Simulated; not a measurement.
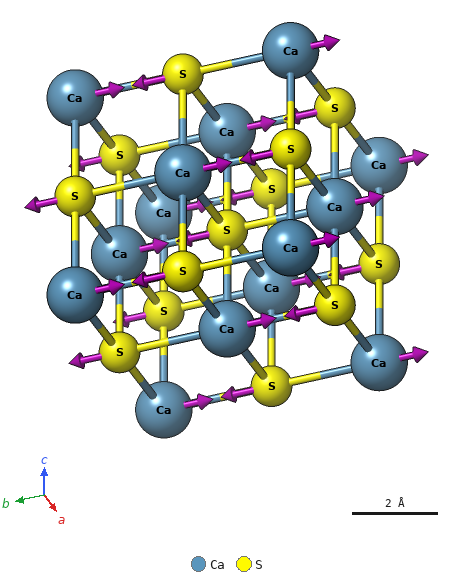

The lowest optical mode of a crystal of CaS (a generated structure) at a fixed volume, space group Fm-3m (No. 225), at the zone centre. The purple arrows give the relative displacements of the atoms. A ball-and-stick model of the conventional cell (4 times the calculation's cell), seen from a free direction. Lengths and directions refer to the drawn axes.

Level of theory: DFT LDA, scalar-relativistic, plane waves, PAW.

Input
```yaml
crystal:
  lattice:
    - [0.0, 2.7504, 2.7504]
    - [2.7504, 0.0, 2.7504]
    - [2.7504, 2.7504, 0.0]
  atoms:
    - { symbol: Ca, position: [0.0, 0.0, 0.0] }
    - { symbol: S, position: [0.5, 0.5, 0.5] }
basis:
  ecutwfc: 420
kpoints:
  mp_grid: { grid: [8, 8, 8] }
hamiltonian:
  xc: lda
scf:
  occupations: { method: fixed }
output:
  eigenvalues: true
phonons:
  method: dfpt
  dielectric: true
  rigid_motions: translations
  eigenvectors: true
```

Launched with:
```bash
dft run input.yaml --threads 1 --pin off --max-ram 1228MiB --backend cpu --events-out ev --progress --plain --runs-dir out
```

Frequencies are those without the non-analytic (LO–TO) term.

Is the structure stable against all modes at this point?

Yes: this softest mode has a real frequency, and so have all others here. That speaks for this wave vector alone: the rest of the zone isn't judged here. This is the T₁u mode (triply degenerate; one member of the set is drawn) at 260 cm⁻¹, the only optical level, infrared-active by symmetry. The S sublattice moves against the Ca sublattice, along b; it stretches short Ca–S bonds (2.75 Å); the kinetic energy is shared as S 56 %, Ca 44 %. Its infrared intensity is 21 (D/Å)²/amu for the set. The value is the transverse one; the longitudinal partner lies at 366 cm⁻¹.

Run time: the LDA phonon run behind this needed 26 s of wall time on one thread of Arm Neoverse V2, with a peak memory of 0.4 GiB. The host was shared, so the time is rough. The program was a development build.
